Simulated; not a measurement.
A series of calculations on TiSe₂

### Relaxation

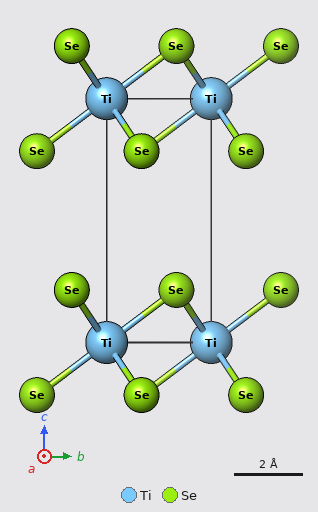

A crystal of TiSe₂ (built on the CdI2 type), before the relaxation. A ball-and-stick model of the cell of the calculation, seen along the a axis.

Case: volume × 1.100.

All numbers below come from DFT PBE, scalar-relativistic, plane waves, PAW.

The input:
```yaml
crystal:
  lattice:
    - [3.5809002993, 0.0, 0.0]
    - [-1.7904501497, 3.1011506276, 0.0]
    - [0.0, 0.0, 7.2337150508]
  atoms:
    - { symbol: Ti, position: [0.0, 0.0, 0.0] }
    - { symbol: Se, position: [0.3333333333, 0.6666666667, 0.2154297117] }
    - { symbol: Se, position: [0.6666666667, 0.3333333333, 0.7845702883] }
basis:
  ecutwfc: 420
  ecutrho_ratio: 4
kpoints:
  mp_grid: { grid: [12, 12, 6] }
hamiltonian:
  xc: pbe
scf:
  occupations: { method: gaussian, width: 0.05 }
output:
  forces: true
  stress: true
  eigenvalues: true
relax:
  f_tol: 0.01
  max_steps: 40
  cell: { stress_tol: 0.1, fix: [volume] }
```

Launched with:
```bash
dft run input.yaml --threads 2 --pin off --max-ram 2662MiB --backend cpu --events-out ev --progress --plain --runs-dir out
```

Q: What does the optimiser find from here?

A: After 4 accepted moves (5 points after the start) the energy has fallen by 4.1 meV per atom. The largest force component goes from 0.28 to 0.00029 eV/Å. Pressure: −1.86 GPa at the start and −0.12 GPa at the end. At 1 point the geometry stayed and the basis and grid were re-selected for the new cell (energy shift of less than 0.05 meV per atom at most each time). The largest moves relative to the cell, 0.043 Å, are those of Se2 and Se3. Se3 goes along +c. Ti stays in place. The drawn cell changes at constant volume: a = b 3.581 → 3.548 Å (−0.9 %), c 7.234 → 7.368 Å (+1.9 %). Some distances before and after: Ti1–Se2 2.589 → 2.565 Å. The space group stays P-3m1 (No. 164).

Step by step:

| step | E − E(0), meV/atom | largest force component, eV/Å | pressure, GPa | note |
| --- | --- | --- | --- | --- |
| 0 | 0.00 | 0.2780 | -1.86 |  |
| 1 | -1.49 | 0.2635 | 0.58 |  |
| 2 | -3.97 | 0.0004 | -0.29 |  |
| 3 | -4.05 | 0.0012 | -0.22 |  |
| 4 | -4.09 | 0.0003 | -0.12 |  |
| 5 | -4.09 | 0.0003 | -0.12 | same geometry, new basis |

The structure at the end:

```xyz
3
Lattice="3.5481 0.0000 0.0000 -1.7741 3.0728 0.0000 0.0000 0.0000 7.3680" Properties=species:S:1:pos:R:3 pbc="T T T"
Ti    0.0000    0.0000    7.3680
Se    0.0000    2.0485    1.5439
Se    1.7741    1.0243    5.8240
```

After the run, drawn alike:

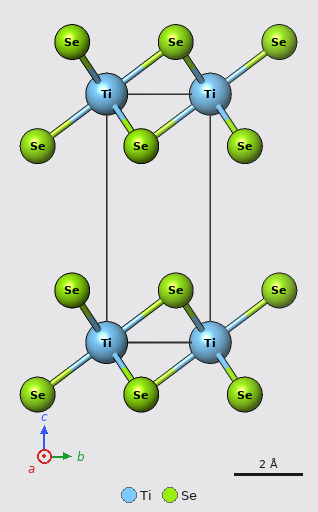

Limits of the set-up: without a dispersion correction the spacing of layers or molecules that only dispersion holds together is unreliable.

### Relaxation

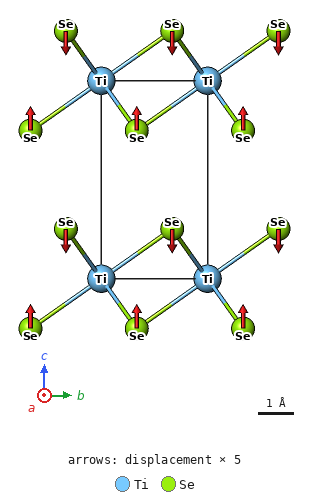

This is a relaxation of solid TiSe2 (built on the CdI2 type). The starting structure is drawn; red arrows show the displacements (the part carried along by the change of the cell is left out), magnified 5 times.

The picture is a ball-and-stick view of the cell of the calculation, seen along the a axis.

Computed with DFT PBE, scalar-relativistic, plane waves, PAW.

Input
```yaml
crystal:
  lattice:
    - [3.6088233171, 0.0, 0.0]
    - [-1.8044116585, 3.1253326703, 0.0]
    - [0.0, 0.0, 5.8217810115]
  atoms:
    - { symbol: Ti, position: [0.0, 0.0, 0.0] }
    - { symbol: Se, position: [0.3333333333, 0.6666666667, 0.252] }
    - { symbol: Se, position: [0.6666666667, 0.3333333333, 0.748] }
basis:
  ecutwfc: 420
  ecutrho_ratio: 4
kpoints:
  mp_grid: { grid: [12, 12, 6] }
hamiltonian:
  xc: pbe
scf:
  occupations: { method: gaussian, width: 0.05 }
output:
  forces: true
  stress: true
  eigenvalues: true
relax:
  f_tol: 0.01
  max_steps: 60
  cell: { stress_tol: 0.04 }
```

Launched with:
```bash
dft run input.yaml --threads 2 --pin off --max-ram 2662MiB --backend cpu --events-out ev --progress --plain --runs-dir out
```

> Describe the change and its energy.

Over 9 accepted moves (11 points after the start) the energy falls by 25.4 meV per atom. Largest force component: 0.4 eV/Å at the start, 0.00088 eV/Å at the end. The pressure goes from 1.64 to 0.00 GPa. The SCF was repeated twice at an unchanged geometry on a basis and grid sized afresh for the cell, which shifted the energy by 0.8 meV per atom at most. The largest moves relative to the cell, 0.15 Å, are those of Se2 and Se3. Se3 goes along +c. Ti stays in place. The volume changes by +11.2 %, with a = b 3.609 → 3.545 Å (−1.8 %), c 5.822 → 6.711 Å (+15.3 %). Near-neighbour distances that change, for instance: Ti1–Se2 2.548 → 2.564 Å. Bond angles that change, for instance: Se2–Ti1–Se3 89.8° → 92.6°, Ti1–Se2–Ti1 90.2° → 87.4°, Se2–Ti1–Se2 90.2° → 87.4°. The space group stays P-3m1 (No. 164).

Limits of the set-up: without a dispersion correction the spacing of layers or molecules that only dispersion holds together is unreliable.

### A change

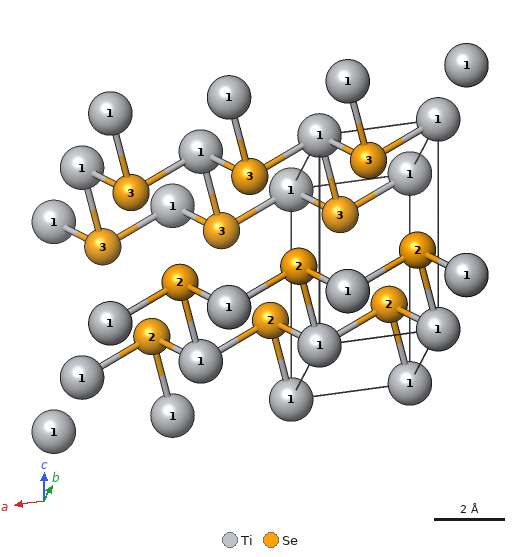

Reference structure: crystalline TiSe2 (built on the CdI2 type). Style: ball-and-stick. Shown: the cell of the calculation, repeated 3 × 2 × 1 with one cell outlined, from a free direction.

Method: DFT PBE, scalar-relativistic, plane waves, PAW. Settings: plane-wave cutoff 420 eV; k-point mesh 12 × 12 × 6; occupations gaussian; smearing width 0.05 eV; no spin polarisation.

Now this is done to it. The volume is changed by +7.0 %. The cell's shape and the atoms are relaxed at that volume.

### What is the effect?

The volume changes by +7.0 %, with a = b 3.545 → 3.548 Å (+0.1 %), c 6.711 → 7.167 Å (+6.8 %). The largest moves relative to the cell, 0.11 Å, are those of Se2 and Se3. Se2 goes along −c. Ti stays in place. The space group stays P-3m1 (No. 164). The energy changes by less than 1 meV per atom.

The changed structure in the same view:

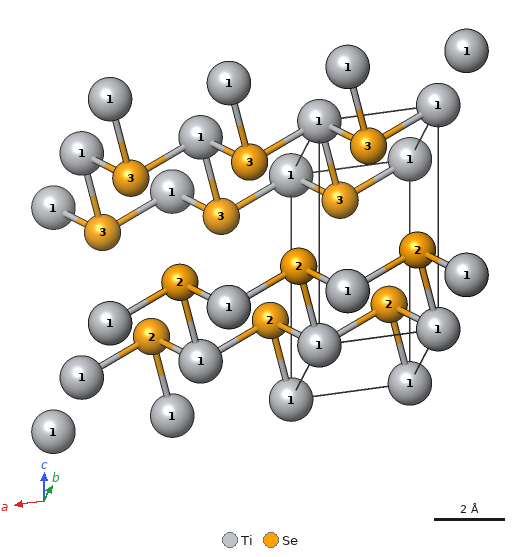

Limits of the set-up: without a dispersion correction the spacing of layers or molecules that only dispersion holds together is unreliable.

### Distortion

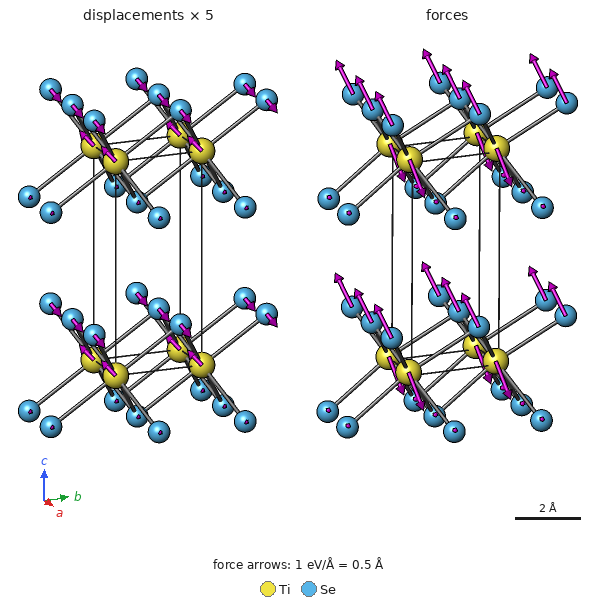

Left: crystalline TiSe₂ (built on the CdI2 type), with purple arrows for the displacements applied to it (without the part that the change of the cell carries along). Right: the displaced structure with the computed forces. Besides, the cell is strained by +1.2 % roughly along b, −0.7 % along [1 −1 3], −2.5 % roughly along [2 1 0] (volume −2.0 %). The picture is a ball-and-stick view of the cell of the calculation, seen slightly off an axis.

Computed with an electronic-structure code, DFT PBE, scalar-relativistic, plane waves, PAW. (plane-wave cutoff 420 eV; k-point mesh 12 × 12 × 6; occupations gaussian; smearing width 0.05 eV; no spin polarisation)

Where do the forces point?

Answer. Atoms are displaced by up to 0.14 Å (root mean square over those that move 0.10 Å) relative to the cell: Ti 0.14 Å along [−2 −2 1]. No relaxation follows. The energy rises by 98.8 meV per atom. The pressure goes from 0.0 to 4.9 GPa. The principal stresses (compression positive) are 11.9 GPa roughly along [3 1 −1], 2.7 GPa along [3 −2 2], none along the third axis. The largest force is 2.6 eV/Å, on the Ti atom, along [2 1 −2]. The forces mostly point back along the displacements (cosine −0.93). Among the bonded contacts that change: Se–Ti 2.564 → 2.278 to 2.662 Å. The space group (tolerance 0.01 Å) goes from P-3m1 (No. 164) to P1 (No. 1).

Limits of the set-up: without a dispersion correction the spacing of layers or molecules that only dispersion holds together is unreliable.

Wall-clock times with 3 atoms in the input: PBE single point, 26 s; PBE fixed-volume relaxation (2 runs), 27 to 28 s each; PBE cell relaxation, 54 s. They ran on 2 threads of Arm Neoverse V2. The times give a sense of scale, and aren't a controlled comparison. The hosts were shared, so the times are rough. The program was a development build.
